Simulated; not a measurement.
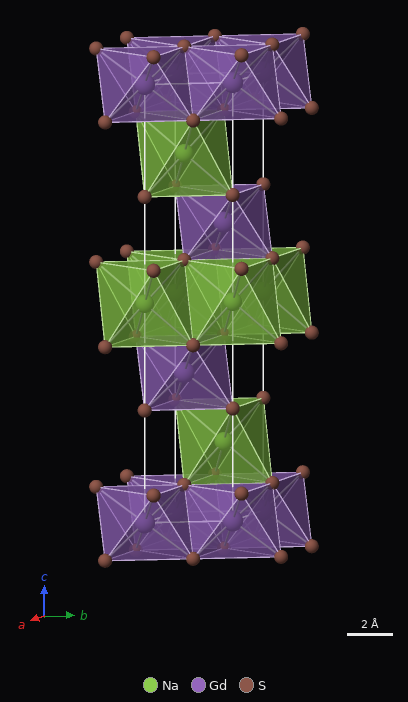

The input geometry (polyhedral view of the cell 3 times as large as that of the calculation, set on its symmetry axes, seen slightly off an axis; polyhedra are completed across the faces of the cell). An atom can appear more than once, as a periodic image.

# Single-point calculation, with input and output: NaGdS₂

The run: single-point calculation of NaGdS₂ (R-3m, 4 atoms in the cell). Method and program: DFT, PBE, plane waves, PAW, Ueff = 5 eV on Gd f.

The structure was built on a prototype by a generator; it need not be a known phase.

### The input
```yaml
crystal:
  lattice:
    - [2.008935270404, 1.159859319168, 6.625145114449]
    - [-2.008935270404, 1.159859319168, 6.625145114449]
    - [-4.524839355801e-35, -2.319718638289, 6.625145114457]
  atoms:
    - { symbol: Na, position: [0.5, 0.5, 0.5] }
    - { symbol: Gd, position: [-9.209815100877e-20, -9.209815100877e-20, -9.209815101056e-20], spin: 7.0 }
    - { symbol: S, position: [0.2563940569702, 0.2563940569702, 0.2563940569702] }
    - { symbol: S, position: [0.7436059430298, 0.7436059430298, 0.7436059430298] }
basis:
  ecutwfc: 420
  ecutrho_ratio: 4
kpoints:
  mp_grid: { grid: [8, 8, 8] }
hamiltonian:
  xc: pbe
  hubbard: { sites: [{ species: Gd, l: f, u_eff: 5.0 }] }
scf:
  occupations: { method: gaussian, width: 0.05 }
  n_extra_bands: 1
output:
  forces: true
  stress: true
magnetization:
  spin_polarized: true
```

Launched with:
```bash
dft run input.yaml --threads 4 --pin off --max-ram 9216MiB --backend cpu --events-out ev --progress --plain --runs-dir out
```

### Output
```
Error: inconsistent input (scf.n_extra_bands): n_bands = 21 cannot host the net starting moment |Σ_I m_I| = 7.0000 μB: with N_el = 39 the majority spin channel must hold (N_el + |M|)/2 = 23.0000 electrons at no more than one per band — at least 23 bands (21 bands cap the reachable moment at 2·n_bands − N_el = 3.0000 μB); raise scf.n_extra_bands until at least 23 bands are solved (omitted, it auto-derives to 28) or lower the seeds (crystal.atoms[].spin / magnetization.per_species / magnetization.initial_magnetization)
```

### Outcome

```tsv
quantity	value
outcome	refused by the program
space group (tolerance 0.01 Å)	R-3m (166)
hardware	4 threads of Arm Neoverse V1, 24 GiB of memory available, shared host
```

### Diagnosis

Settings chosen away from the usual ones: scf.n_extra_bands = 1. The program refused the input: “inconsistent input (scf.n_extra_bands): n_bands = 21 cannot host the net starting moment |Σ_I m_I| = 7.0000 μB: with N_el = 39 the majority spin channel must hold (N_el + |M|)/2 = 23.0000 electrons at no more than one per band — at least 23 bands (21 bands cap the reachable moment at 2·n_bands − N_el = 3.0000 μB) …”

Timing: the run behind this (4 atoms in its input) lasted 0.12 s of wall time on 4 threads of Arm Neoverse V1. The machine was shared with other jobs. The program was a development build.
